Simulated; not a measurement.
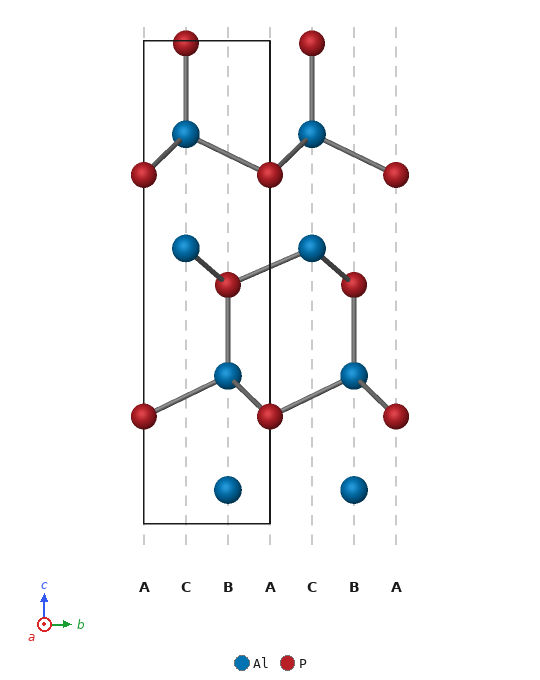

The picture looks along a close-packed row of the hexagonal mesh; c points upwards. The dashed lines mark the three columns A (0, 0), B (1/3, 2/3) and C (2/3, 1/3). The sequence starts with the first layer at or above the cell's origin.

AlP. Coordinates: the end point of a relaxation with DFT PBE+D3(BJ), scalar-relativistic, plane waves, PAW; the starting structure was generated, so it need not be a known form of this composition.

Read off the stacking sequence over one period.

Al(B) – P(A) – Al(B) – P(B) – Al(C) – P(A) – Al(C) – P(C) (eight layers in 12.35 Å).

Heights of the layers:

| layer | atoms (column) | height (Å) | to next (Å) |
| --- | --- | --- | --- |
| 1 | Al(B) | 0.87 | 1.88 |
| 2 | P(A) | 2.74 | 1.04 |
| 3 | Al(B) | 3.78 | 2.32 |
| 4 | P(B) | 6.11 | 0.93 |
| 5 | Al(C) | 7.04 | 1.88 |
| 6 | P(A) | 8.92 | 1.04 |
| 7 | Al(C) | 9.96 | 2.32 |
| 8 | P(C) | 12.28 | 0.93 |

Timing: the PBE+D3(BJ) cell relaxation behind this (8 atoms in its input) needed 81 s of wall time on one thread of Arm Neoverse V2, with a peak memory of 0.45 GiB. The host was shared with other jobs. The program was a development build.
